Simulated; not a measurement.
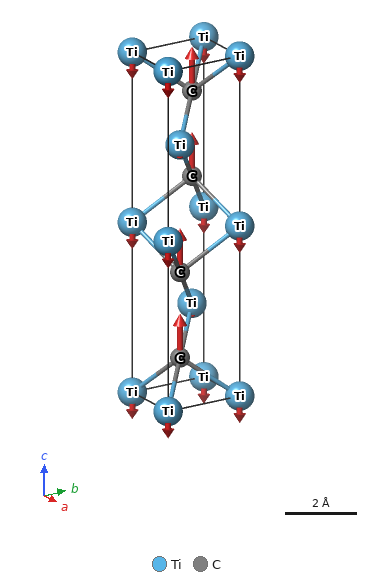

One vibrational mode of solid TiC (a generated structure) at the zone centre. The red arrows are the displacements of the atoms (eigenvector over the root of the mass), of arbitrary overall length and sign. Style: ball-and-stick. Shown: the cell of the calculation, slightly off an axis.

These are results of DFT PBE, scalar-relativistic, plane waves, PAW, not measurements. (plane-wave cutoff 420 eV; k-point mesh 12 × 12 × 4; occupations fermi dirac; smearing width 0.15 eV; no spin polarisation)

The frequencies depend somewhat on the k-mesh and the smearing.

> Give the symmetry, activity and frequency of this mode.

This is the A₂u mode at 425 cm⁻¹, optical level 6 of 14, counted from below, infrared-active by symmetry. The C sublattice moves against the Ti (2a) and Ti (2c) sublattices, along c; the kinetic energy is shared as C 73 %, Ti 27 %. In this calculation the crystal has no gap, so free carriers would screen its infrared response.

Timing: a run of the PBE phonon calculation behind this took 8.2 min on 4 threads of Arm Neoverse V1, with a peak memory of 2.8 GiB. Command: `dft run input.yaml --threads 4 --pin off --max-ram 8192MiB --backend cpu --events-out ev --progress --plain --runs-dir out`. The host was shared, and the program was a development build.
